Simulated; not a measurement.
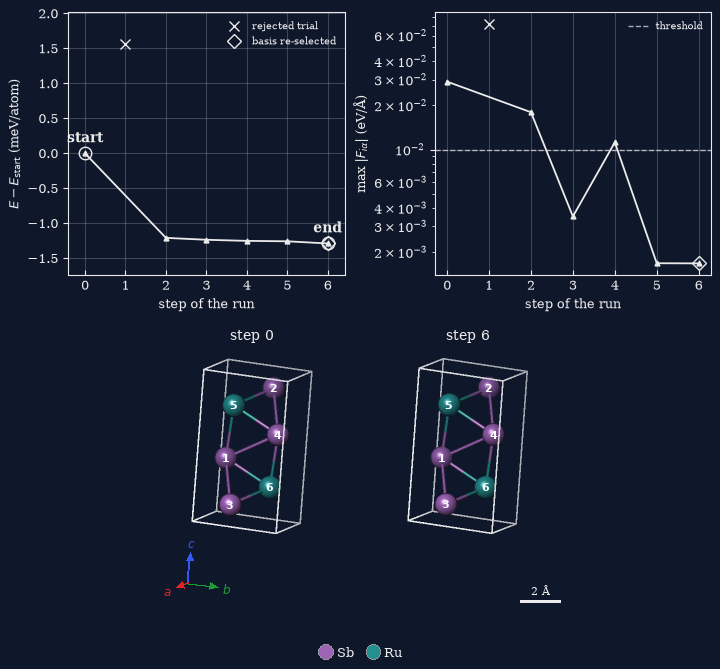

First and last geometry of a relaxation of crystalline Sb2Ru (built on the K2O-12 type type), with the history of the run. Style: ball-and-stick. Shown: the reduced cell, slightly off an axis. Lengths and directions refer to the drawn axes.

Theory: DFT, r2SCAN+rVV10, plane waves, PAW.

The input:
```yaml
crystal:
  lattice:
    - [3.7238332187, -2.2984612303, -0.4879880745]
    - [3.7238332187, 2.2984612303, -0.4879880745]
    - [-3.8455227023, 0.0, 7.9578449402]
  atoms:
    - { symbol: Sb, position: [0.755203536, 0.755203536, 0.6224975542] }
    - { symbol: Sb, position: [0.7552066435, 0.7552066435, 0.1224983774] }
    - { symbol: Sb, position: [0.2447933565, 0.2447933565, 0.8775016226] }
    - { symbol: Sb, position: [0.244796464, 0.244796464, 0.3775024458] }
    - { symbol: Ru, position: [0.5000020405, 0.5000020405, 0.2500003655] }
    - { symbol: Ru, position: [0.4999979595, 0.4999979595, 0.7499996345] }
kpoints:
  mp_grid: { grid: [6, 6, 4] }
hamiltonian:
  xc: r2scan
  dispersion: rvv10
scf:
  occupations: { method: fermi_dirac, width: 0.03 }
relax:
  f_tol: 0.01
  cell: {}
  max_steps: 120
```

Command:
```bash
dft run input.yaml --threads 2 --pin off --max-ram 2211MiB --backend cpu --events-out ev --progress --plain --runs-dir out
```

Read the history and describe the run.

It converged. The energy falls by 1.3 meV per atom in 4 accepted moves (6 points after the start). Largest force component: 0.029 eV/Å at the start, 0.0017 eV/Å at the end. Pressure: 0.85 GPa at the start and 0.01 GPa at the end. The line search rejected the trial step at point 1 of the run, counted from 0. The SCF was repeated once at an unchanged geometry on a basis and grid sized afresh for the cell, which shifted the energy by less than 0.05 meV per atom at most. The atoms keep their places relative to the cell (all moves are under 0.005 Å). Cell: a = b 4.403 → 4.410 Å (+0.2 %), c 7.816 → 7.838 Å (+0.3 %), α 92.0° → 92.6°, β 105.8° → 105.0°, γ 117.1° → 117.3°. Volume +0.6 %. Near-neighbour distances that change, for instance: Sb1–Sb4 3.207 → 3.246 Å, Sb1–Sb3 3.084 → 3.118 Å, Sb1–Ru5 2.755 → 2.771 Å, Sb1–Sb4 (another image) 3.129 → 3.118 Å. The space group (tolerance 0.01 Å) goes from C2/m (No. 12) to R-3m (No. 166). Cost: 83 s on 2 threads of AMD EPYC 9B14 (Zen 4), on a shared host, peak memory 1.1 GiB.
